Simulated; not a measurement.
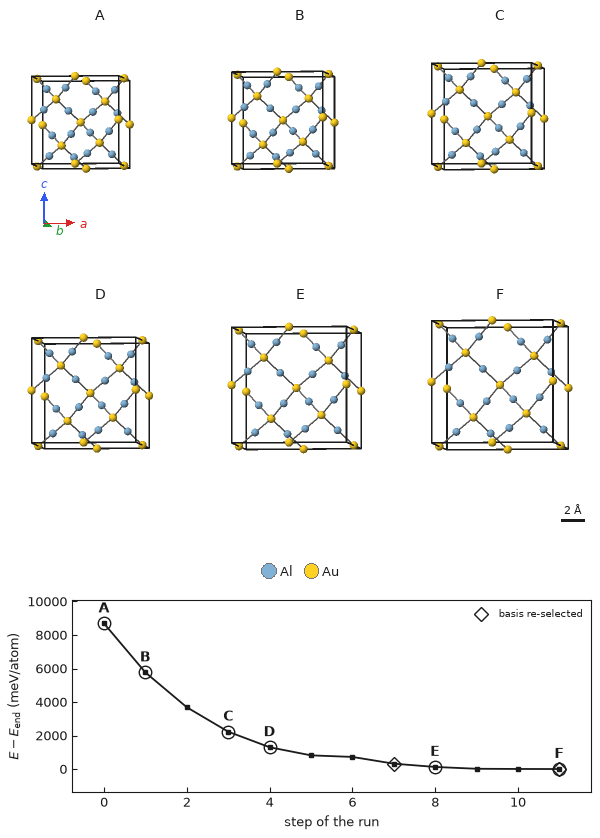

Frames of a relaxation of a crystal of Al2Au (built on the beta-cristobalite_227 type) (coarse preliminary run), marked on the history of the run. Style: ball-and-stick. Shown: the conventional cell (4 times the calculation's cell), from a free direction. Lengths and directions refer to the drawn axes.

Case: beta-cristobalite type (Fd-3m, No. 227).

The calculation used an electronic-structure code, DFT PBE, scalar-relativistic, plane waves, PAW.

Input file:
```yaml
crystal:
  lattice:
    - [0.0, 3.9767173758, 3.9767173758]
    - [3.9767173758, 0.0, 3.9767173758]
    - [3.9767173758, 3.9767173758, 0.0]
  atoms:
    - { symbol: Al, position: [0.625, 0.625, 0.625] }
    - { symbol: Al, position: [0.125, 0.625, 0.625] }
    - { symbol: Al, position: [0.625, 0.625, 0.125] }
    - { symbol: Al, position: [0.625, 0.125, 0.625] }
    - { symbol: Au, position: [0.5, 0.5, 0.5] }
    - { symbol: Au, position: [0.75, 0.75, 0.75] }
basis:
  ecutwfc: 420
kpoints:
  mp_grid: { grid: [4, 4, 4] }
hamiltonian:
  xc: pbe
scf:
  occupations: { method: gaussian, width: 0.1 }
  lower_state_search: "off"
output:
  forces: true
  stress: true
  eigenvalues: true
relax:
  adjacent_minimum: "off"
  f_tol: 0.04
  max_steps: 70
  cell: { stress_tol: 0.4 }
```

Run as
```bash
dft run input.yaml --threads 1 --pin off --max-ram 2560MiB --backend cpu --events-out ev --progress --plain --runs-dir out
```

> Describe the path.

The atoms keep their places relative to the cell (all moves are under 0.005 Å). The volume changes by +171.1 %, with a = b = c 7.953 → 11.091 Å (+39.4 %). Among the contacts that change: Al1–Au5 1.722 → 2.401 Å. The space group stays Fd-3m (No. 227). After 9 accepted moves (11 points after the start) the energy has fallen by 8686 meV per atom. All forces vanish by symmetry, so only the cell relaxes. The pressure goes from 179.53 to 0.08 GPa. The SCF was repeated twice at an unchanged geometry on a basis and grid sized afresh for the cell, which shifted the energy by 402 meV per atom at most. The run took 34 s on 1 thread of Arm Neoverse V2, on a shared host, peak memory 0.51 GiB. Energy changes below include the shifts from bases selected anew. From step 0 to 1: volume +15.3 %, energy −2923 meV per atom. From step 1 to 3: volume +30.9 %, energy −3533 meV per atom. From step 3 to 4: volume +13.7 %, energy −929 meV per atom. From step 4 to 8: volume +34.0 %, energy −1176 meV per atom. From step 8 to 11: volume +17.9 %, energy −125 meV per atom.
